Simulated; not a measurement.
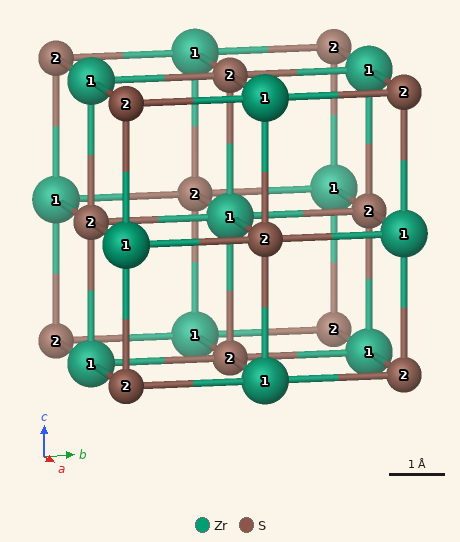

Fig. 1: The input geometry (ball-and-stick view of the cell 4 times as large as that of the calculation, set on its symmetry axes, seen slightly off an axis; atoms are numbered from 1 in the order of the input).

# ZrS: single-point calculation

System: ZrS (2 atoms in the cell).
Method: DFT PBEsol, scalar-relativistic, plane waves, PAW, no spin polarisation.

Figures and captions count atoms from 1; the log counts them from 0 in places.

The program's output:
```
Engine: dft, aarch64-unknown-linux-gnu
Pseudopotentials: kind: paw
Pseudopotential: Zr, paw, valence charge 12, recommended cutoff 420 eV (normal), Zr.paw
Pseudopotential: S, paw, valence charge 6, recommended cutoff 420 eV (normal), S.paw
Functional definition: PBEsol
  exchange = pbesol_x
  correlation = pbesol_c
Crystal: 2 atoms, lattice volume = 36.907 Å³
Basis set: ecut = 420 eV, 725 PW (Γ), exchange–correlation on 50×50×50 points (8 copies of the dense FFT grid, shifted against one another)
Bands: 13, of which v1, the nominal top of the filled ones, is band 9 counted from 1 (8 counted from 0)
Symmetry: 48 space group operations
Space group: Fm-3m (ITA 225), of the structure as read, at distance tolerance 3.3e-5 Å
k-points: 72 of 1728
Non-local potential: Zr, projectors of the file, l = 0: 3, l = 1: 2, l = 2: 2, l = 3: 2
Non-local potential: S, projectors of the file, l = 0: 2, l = 1: 2, l = 2: 2
PAW form: soft (Blöchl's): semilocal exchange-correlation on the pseudo side does not see the compensation charge
PAW frozen core: Zr, regenerated for the run's functional, and the local potential with it (the file was generated under x = pbe(κ = 0.804, μ = 0.2195149727645171), c = pbe(β = 0.06672455060314922))
PAW frozen core: S, regenerated for the run's functional, and the local potential with it (the file was generated under x = pbe(κ = 0.804, μ = 0.2195149727645171), c = pbe(β = 0.06672455060314922))
PAW one-centre angular grid: Zr, 590 points (default); XC on 64 Gauss nodes
PAW one-centre angular grid: S, 110 points (default); XC on 64 Gauss nodes
Initial density: superposition of atomic densities (neutral atoms: chi_scale 0, normalization atom), corrected by the library's trained network
Initial wavefunctions: pseudopotential atomic-orbital guess
Functional: x = pbesol(κ = 0.804, μ = 0.12345679012345678), c = pbesol(β = 0.046)
SCF iter   1: F=—  HF=-5016.534944 eV  |F-HF|=—  |Δ(HF+E_count)|=         —  Δρ=4.08e-3  dr2=7.94e-3  ethr=1.77e-3  ⟨swp⟩=5.3  Hψ=11685  notcnv=0
automatic band count: the SCF goes on with 17 bands, as 13 were too few: the levels above may hold too much charge
preconditioner: auto → Kerker (q_TF=auto, 2.421 Å⁻¹)  [metal: Δε(μ)=0.032 eV  Ē_g=11.233 eV  σ=0.050 eV  W_gap=0.34  n_scr=14 (ndim 8)  ℏωp=19.3 eV  f_vac=0.000  D(μ)=1.84/eV (n_scr^D=14)]
SCF iter   2: F=—  HF=-5016.531371 eV  |F-HF|=—  |Δ(HF+E_count)|=   3.57e-3  Δρ=2.62e-3  dr2=3.16e-3  ethr=4.41e-5  ⟨swp⟩=1.3  Hψ=1859  notcnv=0  defer=43
SCF iter   3: F=—  HF=-5016.530497 eV  |F-HF|=—  |Δ(HF+E_count)|=   8.75e-4  Δρ=5.66e-4  dr2=8.42e-5  ethr=1.76e-5  ⟨swp⟩=2.1  Hψ=1439  notcnv=0  defer=43
SCF iter   4: F=—  HF=-5016.530470 eV  |F-HF|=—  |Δ(HF+E_count)|=   2.67e-5  Δρ=1.67e-4  dr2=9.35e-6  ethr=4.68e-7  ⟨swp⟩=2.4  Hψ=1556  notcnv=0  defer=43
SCF iter   5: F=—  HF=-5016.530470 eV  |F-HF|=—  |Δ(HF+E_count)|=   3.03e-7  Δρ=3.93e-5  dr2=5.62e-7  ethr=5.20e-8  ⟨swp⟩=1.0  Hψ=1023  notcnv=0  defer=43
SCF iter   6: F=-5016.530470 eV  HF=-5016.530470 eV  |F-HF|=3.97e-8  |Δ(HF+E_count)|=   2.24e-8  Δρ=1.13e-5  dr2=6.72e-8  ethr=5.56e-10  ⟨swp⟩=7.4  Hψ=5269  notcnv=0
SCF 1 converged in 6 iterations: F = -5016.530470 eV  dr2 = 6.72e-8
  greatest PAW one-centre occupation: 0.996 electrons in one spin orbital (limit 2), on the Zr atom at site 0 (counted from 0), in its partial waves of l = 0
```

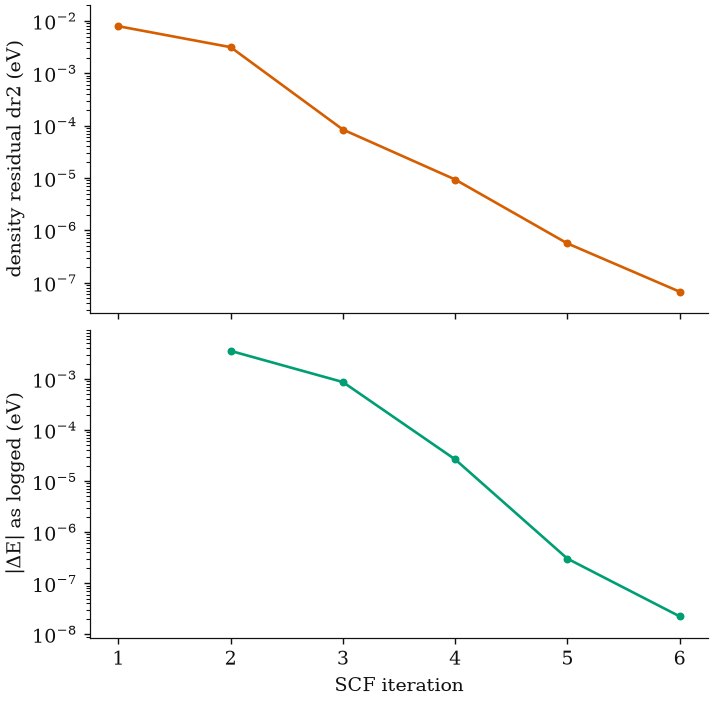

Fig. 2: Convergence of the self-consistent field: density residual dr2 and size of the energy change against the SCF iteration. The residual falls at every step.

```
SCF converged after 6 iterations
Free energy (F): -5016.530470 eV
Harris-Foulkes:  -5016.530470 eV  (|F-HF|=3.97e-8)
Internal energy: -5016.528032 eV  (E = F + TS)
E sigma→0 (E₀):  -5016.529251 eV
Entropy (-TS):   -0.002438 eV (-1.219 meV/atom)
Fermi energy:    14.130576 eV
--- Per-component energies (eV) ---
  E_band       = -79.547941
  E_kinetic    = 442.515365
  E_local      = -711.473523  (includes V_loc(G=0)·N_el)
  E_nonlocal   = 109.531212
  E_hartree    = 223.095423
  E_xc         = -258.096820
  E_vxc        = -279.836918  (∫ρ·V_xc dr)
  E_paw        = -3484.306017  (= ΣΔE_a)
  E_vpaw       = -86.479698  (= ΣTr[D̂ρ^β])
  E_aug_tail   = 0.000026  (compensation charges beyond the density's cutoff)
  E_ewald      = -1338.021369
  E_core_change = 0.227670  (= ΣΔE_core)
  E_smearing   = -0.002438  (= −TS)
  E_closure    = -0.000000  (closes the sum)
  Σ components = -5016.530470   (vs F -5016.530470, Δ=0.00e0)
--- Forces (eV/Å), atoms counted from 1 ---
  atom   1  Zr     0.00000000    -0.00000000    -0.00000000
  atom   2  S     -0.00000000     0.00000000    -0.00000000
  max |Σ_I F_I| component: 3.48e-29 eV/Å
--- Stress (GPa, compression-positive) ---
       -8.794678       0.000000       0.000000
        0.000000      -8.794678       0.000000
       -0.000000      -0.000000      -8.794678
  P = ⅓ Tr σ = -8.7947 GPa (-87.947 kbar)
--- Band table (eV; the first three rows and the last of 72) ---
  k-point 0: bands = ["-35.7720", "-13.7616", "-13.7616", "-13.7616", "-1.5742", "10.6520", "10.6520", "10.6520", "12.8355", "12.8355", "12.8355", "13.4867", "13.4867", "15.7823", "21.2747", "26.1257", "26.1257"]
  k-point 1: bands = ["-35.7704", "-13.7840", "-13.7635", "-13.7635", "-1.4896", "10.1335", "10.3222", "10.3222", "12.9875", "12.9875", "13.0239", "13.9296", "13.9296", "16.1886", "21.5559", "25.5580", "25.7942"]
  k-point 2: bands = ["-35.7661", "-13.8444", "-13.7688", "-13.7688", "-1.2508", "9.0974", "9.6973", "9.6973", "13.3167", "13.3564", "13.3564", "14.9645", "14.9645", "17.1547", "22.1070", "24.6856", "24.8092"]
  k-point 71: bands = ["-35.7409", "-13.9380", "-13.9380", "-13.8767", "-0.4518", "8.1116", "8.2920", "8.2920", "14.1774", "14.1774", "15.8474", "16.3984", "16.4604", "21.5240", "22.1202", "22.1202", "22.3095"]
```

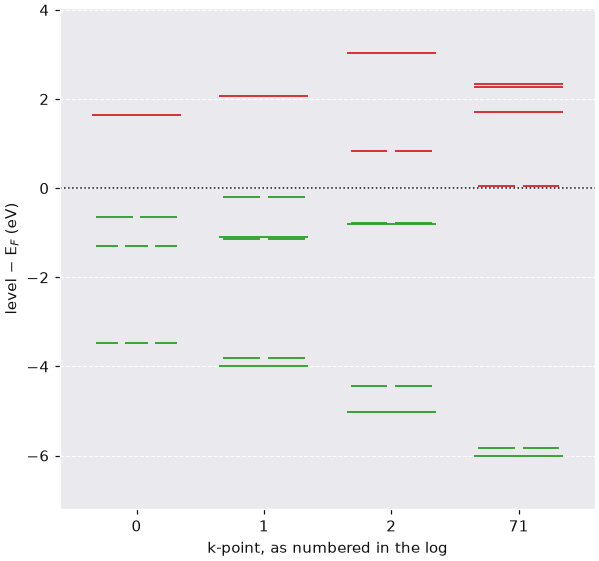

Fig. 3: Kohn–Sham levels near the Fermi level (dotted) at the few k-points that the log prints; levels within 0.02 eV of each other stand side by side. The system is metallic on the full mesh.

This output came from the following input.

Input:
```yaml
crystal:
  lattice:
    - [0.0, 2.6425744619, 2.6425744619]
    - [2.6425744619, 0.0, 2.6425744619]
    - [2.6425744619, 2.6425744619, 0.0]
  atoms:
    - { symbol: Zr, position: [0.5, 0.5, 0.5] }
    - { symbol: S, position: [0.0, 0.0, 0.0] }
basis:
  ecutwfc: 420
  ecutrho_ratio: 4
kpoints:
  mp_grid: { grid: [12, 12, 12] }
hamiltonian:
  xc: pbesol
scf:
  occupations: { method: gaussian, width: 0.05 }
output:
  forces: true
  stress: true
  eigenvalues: true
```

Run as:
```bash
dft run input.yaml --threads 4 --pin off --max-ram 8192MiB --backend cpu --events-out ev --progress --plain --runs-dir out
```

Key numbers:

| quantity | value |
| --- | --- |
| outcome | converged |
| space group (tolerance 0.01 Å) | Fm-3m (225) |
| electrons treated | 18 |
| free energy | −5016.5305 eV |
| Fermi energy | 14.131 eV |
| gap on the k-point mesh | none (metallic) |
| pressure | −8.79 GPa |
| largest force (length of the vector) | under 0.001 eV/Å |
| hardware | 4 threads of Arm Neoverse V1, 24 GiB of memory available, shared host |
| wall time | 1.5 s (CPU time 3.6 s) |
| peak memory | 0.34 GiB |

Remarks:

The cell is under a tension of 8.8 GPa at this level, so it is not at its equilibrium volume.
